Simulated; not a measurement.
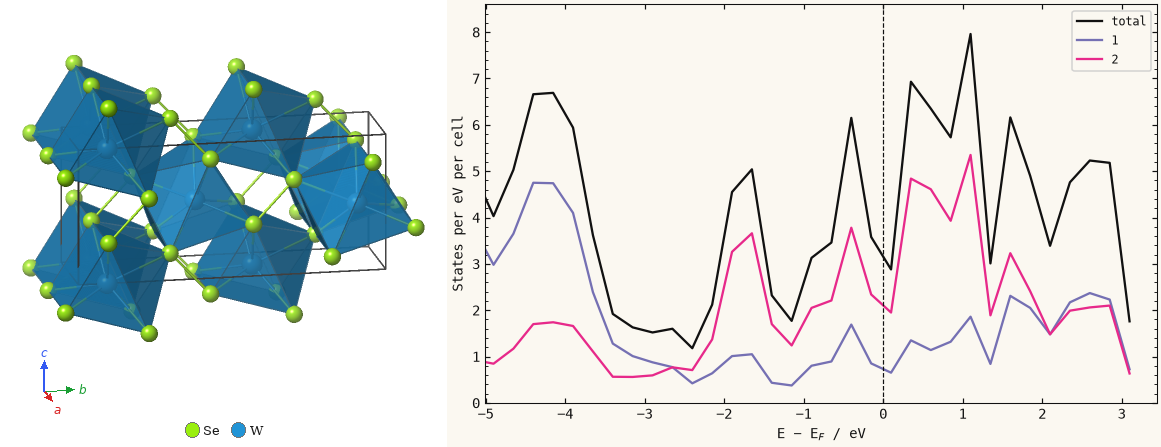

Density of states, beside the structure. Energies are counted from the Fermi level. The partial curves are projected on Löwdin-orthogonalised atomic shells.

The material is WSe₂, space group Cmc2_1 (No. 36), 6 atoms in the cell, a structure borrowed from another compound; a = 3.53 Å, b = 6.47 Å, c = 5.55 Å, α = 90.00°, β = 90.00°, γ = 74.17°.

Computed with an electronic-structure code: DFT with r2SCAN, PAW plane waves, no spin polarisation, 9×9×6 k mesh, 500 eV cutoff.

The numbered curves are projections. Which is which? The candidates: Se 4p, W 5d.

1 is Se 4p; 2 is W 5d.

What is the density of states at the Fermi level?

It is a metal. The density of states at the Fermi level isn't well fixed here: it changes fast, and within 0.3 eV it runs from 2.9 to 6.1 per eV and cell.

The structure was built from a prototype or by substitution, so it need not be a known phase. The atoms aren't at rest in this cell (largest force 3.4 eV/Å), so the relaxed material can differ. The cell is at −11 GPa in this functional. Spin-orbit coupling is left out, which matters for W.

Run time: the run behind this (6 atoms in its input) took 2.5 min (wall time) on one thread (processor not recorded). The program was a development build.
